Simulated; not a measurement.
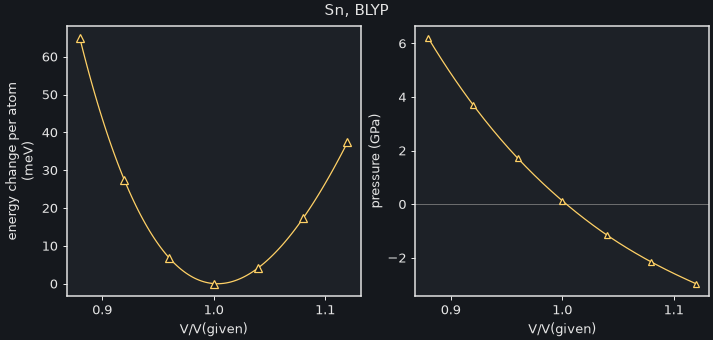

Plotted: energy change per atom and pressure against V/V(given) for Sn, space group Im-3m (No. 229).

The given structure:
```
Sn
1.0
    -1.96985    1.96985    1.96985
     1.96985   -1.96985    1.96985
     1.96985    1.96985   -1.96985
Sn
1
Direct
  0.00000 0.00000 0.00000
```

Calculation: plane-wave DFT, scalar-relativistic PAW made under PBE with cores redone for the functional, no dispersion; the given relaxed cell is scaled uniformly, energy at zero smearing counts from the unscaled cell, pressure at the given Fermi-Dirac smearing is positive in compression. Level: BLYP, no spin polarisation.

- wave cutoff: 420 eV
- smearing width: 0.1 eV
- k mesh: 13×13×13

V(given) is 30.57 Å³/atom.

Give the fitted equation-of-state parameters.

A third-order Birch–Murnaghan fit gives V0 = 30.68 Å³/atom, B0 = 35.3 GPa and B′ = 4.4.

How does the pressure vary with V/V(given)?

It falls from 6.19 GPa at V/V(given) 0.88 to −2.97 GPa at 1.12, and changes sign near 1.00.

Time and hardware: 7 timed runs behind this (BLYP equation of state) needed 0.57 to 0.97 s of wall time each (median 0.69 s), on 2 threads of Intel Xeon 6975P-C (Granite Rapids). The hosts were shared, so the times are rough. The program was a development build.
